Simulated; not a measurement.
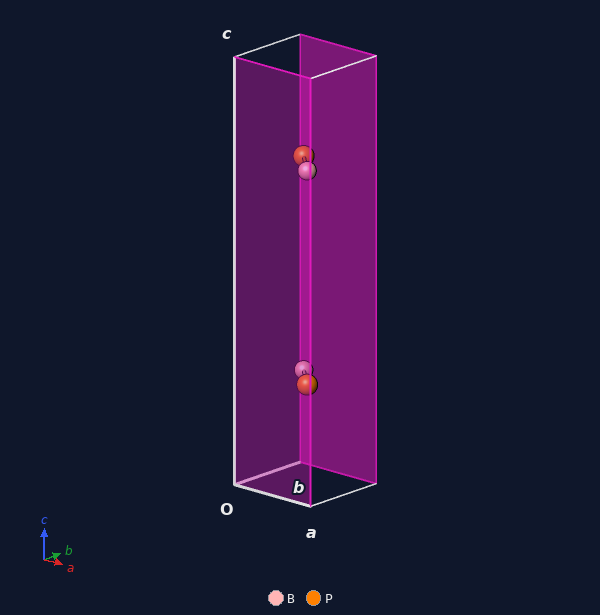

For BP, the input geometry of an electronic-structure calculation (not necessarily at equilibrium); the starting structure was generated, so it need not be a known form of this composition: every member of one family of equally spaced planes, hx + ky + lz = a whole number, that cuts the unit cell is shaded (one member passes through the origin O). Geometry calculated from the standardised cell; symmetry tolerance 0.002 Å.

a = 3.214 Å, b = 3.214 Å, c = 9.850 Å, α = 90.00°, β = 90.00°, γ = 120.00°.

> Index the planes.

(0 1 0), in four indices (0 1 −1 0); the opposite sign names the same planes. The member next to the origin meets the axes a never, b at 1, c never.

> What is the spacing?

d = 2.784 Å.

> Which atoms of the cell lie in these planes (within 0.03 Å)?

No atom.

> The space group is No. 194, P6₃/mmc. How many reflections hkl are equivalent to this one (itself included), and does it occur?

6 reflections are equivalent in the Laue class 6/mmm. The space group allows the reflection.

Run time: the PBE single point behind this (4 atoms in its input) took 1.8 min (wall time) on one thread of Intel Xeon Platinum 8259CL (Skylake/Cascade Lake), with a peak memory of 0.47 GiB. The host was shared, so the time is rough. The program was a development build.
